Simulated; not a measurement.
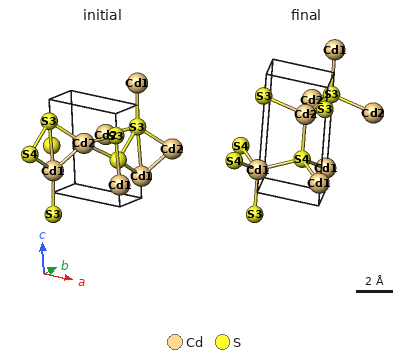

The structure of solid CdS (a generated structure, set up in P1) (coarse preliminary run) before (left) and after (right) a relaxation, at one scale.

The picture is a ball-and-stick view of the cell of the calculation, seen slightly off an axis.

Theory: DFT PBE, scalar-relativistic, plane waves, PAW.

Input file:
```yaml
crystal:
  lattice:
    - [4.06262276, 0.0, 0.0]
    - [-0.29930538, 4.05158241, 0.0]
    - [-0.76099615, -0.81928742, 5.29774842]
  atoms:
    - { symbol: Cd, position: [0.01054001, 0.01054, 0.23495001] }
    - { symbol: Cd, position: [0.43871001, 0.18263, 0.57810003] }
    - { symbol: S, position: [0.98946, 0.98945999, 0.76504999] }
    - { symbol: S, position: [0.81737, 0.56128999, 0.42189997] }
basis:
  ecutwfc: 420
kpoints:
  mp_grid: { grid: [4, 4, 4] }
hamiltonian:
  xc: pbe
scf:
  occupations: { method: gaussian, width: 0.1 }
  lower_state_search: "off"
output:
  forces: true
  stress: true
  eigenvalues: true
relax:
  adjacent_minimum: "off"
  f_tol: 0.04
  max_steps: 70
  cell: { stress_tol: 0.4 }
```

Launched with:
```bash
dft run input.yaml --threads 1 --pin off --max-ram 2560MiB --backend cpu --events-out ev --progress --plain --runs-dir out
```

> What changed between the two?

Over 15 accepted moves (17 points after the start) the energy falls by 4.630 eV per cell of the calculation. Largest force component: 4.9 eV/Å at the start, 0.0068 eV/Å at the end. Pressure: 21.69 GPa at the start and −0.05 GPa at the end. The SCF was repeated twice at an unchanged geometry on a basis and grid sized afresh for the cell, which shifted the energy by 0.126 eV per cell of the calculation at most. The largest moves relative to the cell, 1.11 Å, are those of Cd2 and S4. Cd2 goes roughly along [2 2 1]. By element the largest moves are Cd 1.11 Å, S 1.10 Å. The drawn cell changes as follows: a = b 4.063 → 4.206 Å (+3.5 %), c 5.414 → 6.806 Å (+25.7 %), α 98.1° → 90.0°, β 98.1° → 90.0°, γ 94.2° → 119.9°; the volume changes by +19.7 %. Near-neighbour distances that change, for instance: Cd1–Cd2 2.348 → 4.184 Å, S3–S4 2.348 → 4.175 Å, Cd1–S3 2.897 → 4.238 Å, Cd1–S4 3.758 → 2.570 Å. New near contacts form: Cd1–S4 (3.76 → 2.57 Å), Cd2–S3 (3.76 → 2.57 Å). Near contacts open: Cd1–Cd2 (2.35 → 4.18 Å), Cd1–S3 (2.90 → 4.24 Å). Among the angles between lasting bonds that change: S3–Cd2–S4 160.0° → 108.9°, Cd1–S4–Cd2 160.0° → 109.2°, S3–Cd2–S4 81.1° → 109.2°. The space group (tolerance 0.01 Å) goes from P1 (No. 1) to Cmc2_1 (No. 36).

The PBE cell relaxation behind this (4 atoms in its input) took 2.8 min of wall time on one thread of Arm Neoverse V2, with a peak memory of 0.38 GiB. The host was shared with other jobs. The program was a development build.
